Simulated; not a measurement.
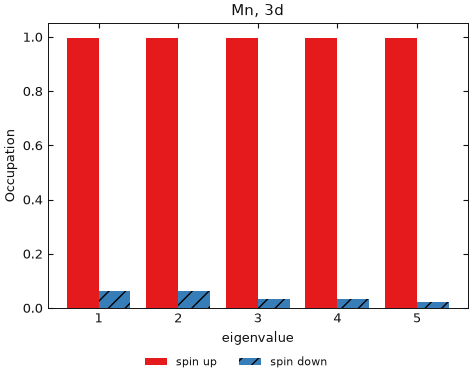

Eigenvalues of the local occupation matrix of the d shell (Löwdin-orthogonalised atomic projectors).

Structure: MnO, space group P-6m2, 2 atoms in the cell, WC type.

Computed with an electronic-structure code: DFT LDA+U+J, scalar-relativistic, plane waves, PAW, U = 8 eV, J = 0.5 eV on Mn d, spin-polarised, 7×7×7 k mesh, Gaussian smearing of 0.05 eV.

How many states of the shell are filled, counting eigenvalues over 0.6?

Counting eigenvalues over 0.6 as filled, Mn has 5 filled d states (d⁵), 5 up and 0 down, high spin; the eigenvalues sum to 5.2. The small eigenvalues come from mixing with neighbours' orbitals.

Start of the run: total moment held at first, then free. Such runs often end in metastable states, so this need not be the lowest one.

Time and hardware: the run behind this (2 atoms in its input) took 5.2 s (wall time) on 2 threads of Intel Xeon 6975P-C (Granite Rapids), with a peak memory of 0.37 GiB. The host was shared with other jobs. The program was a development build.
